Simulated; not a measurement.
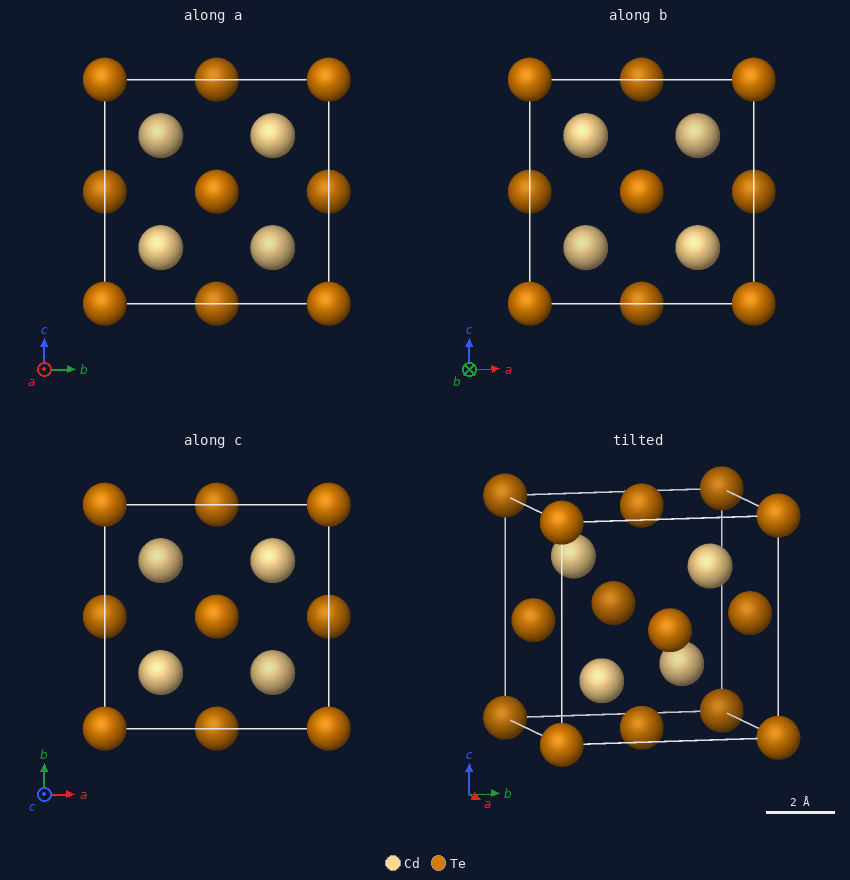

Structure drawing (spheres-only), viewed along the a axis, along the b axis, along the c axis and slightly off an axis. The wireframe shows the drawn cell (a repeat of the simulation cell).

Lattice parameters: a = 6.6194 Å, b = 6.6158 Å, c = 6.6194 Å, α = 90.000°, β = 89.997°, γ = 90.000°.

Question: Write the structure as a CIF in P1 with every atom of the cell.

Answer:
```cif
data_structure
_symmetry_space_group_name_H-M 'P 1'
_symmetry_Int_Tables_number 1
_cell_length_a 6.6194
_cell_length_b 6.6158
_cell_length_c 6.6194
_cell_angle_alpha 90.000
_cell_angle_beta 89.997
_cell_angle_gamma 90.000
_cell_volume 289.88
loop_
_atom_site_label
_atom_site_type_symbol
_atom_site_fract_x
_atom_site_fract_y
_atom_site_fract_z
_atom_site_occupancy
Cd1 Cd 0.7500 0.2500 0.2500 1
Te1 Te 0.5000 0.5000 0.0000 1
Cd2 Cd 0.2500 0.2500 0.7500 1
Cd3 Cd 0.2500 0.7500 0.2500 1
Te2 Te 0.0000 0.5000 0.5000 1
Te3 Te 0.0000 0.0000 0.0000 1
Te4 Te 0.5000 0.0000 0.5000 1
Cd4 Cd 0.7500 0.7500 0.7500 1
```

The cell started as a structure type filled with these elements by a generator (whether the compound takes this form wasn't checked). Earlier steps of the study may have refined or changed the cell and positions. It was set up as input for a calculation with the program.

The PBE phonon run behind this was stopped at its time limit after 17 min of wall time on one thread of Arm Neoverse V2, with a peak memory of 2.3 GiB. The command was `dft run input.yaml --threads 1 --pin off --max-ram 2560MiB --backend cpu --events-out ev --progress --plain --runs-dir out`. The host was shared with other jobs. The program was a development build.
